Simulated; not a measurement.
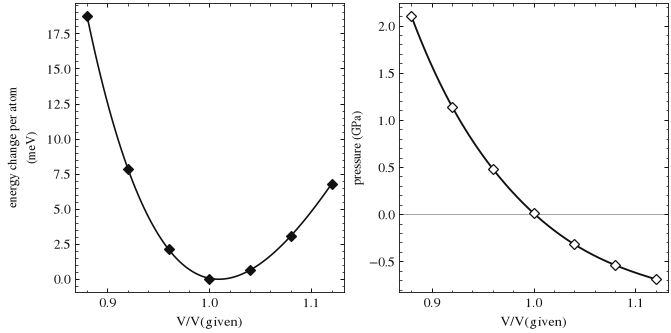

The figure shows the energy change per atom and pressure against V/V(given) for Cd, space group Im-3m (No. 229).

Starting cell:
```
Cd
1.0
    -1.92440    1.92440    1.92440
     1.92440   -1.92440    1.92440
     1.92440    1.92440   -1.92440
Cd
1
Direct
  0.00000 0.00000 0.00000
```

Computed with an electronic-structure code: plane-wave DFT, scalar-relativistic PAW made under PBE with cores redone for the functional, no dispersion; the given relaxed cell is scaled uniformly, energy at zero smearing counts from the unscaled cell, pressure at the given Fermi-Dirac smearing is positive in compression. Level: BLYP, no spin polarisation.

- wave cutoff: 420 eV
- smearing width: 0.1 eV
- k mesh: 13×13×13

V(given) is 28.51 Å³/atom; the printed pressures vanish at a volume slightly off the minimum of the energy fit, as a finite basis (Pulay stress) and smearing make them.

### How stiff is the solid, and where is its volume at rest?

A third-order Birch–Murnaghan fit gives V0 = 28.77 Å³/atom, B0 = 8.59 GPa.

### Read off the course of the pressure.

It falls from 2.10 GPa at V/V(given) 0.88 to −0.69 GPa at 1.12, and changes sign near 1.00.

Timing: 7 timed runs behind this (BLYP equation of state) took 0.84 to 1.2 s of wall time each (median 0.87 s), on 2 threads (processor not recorded). The program was a development build.
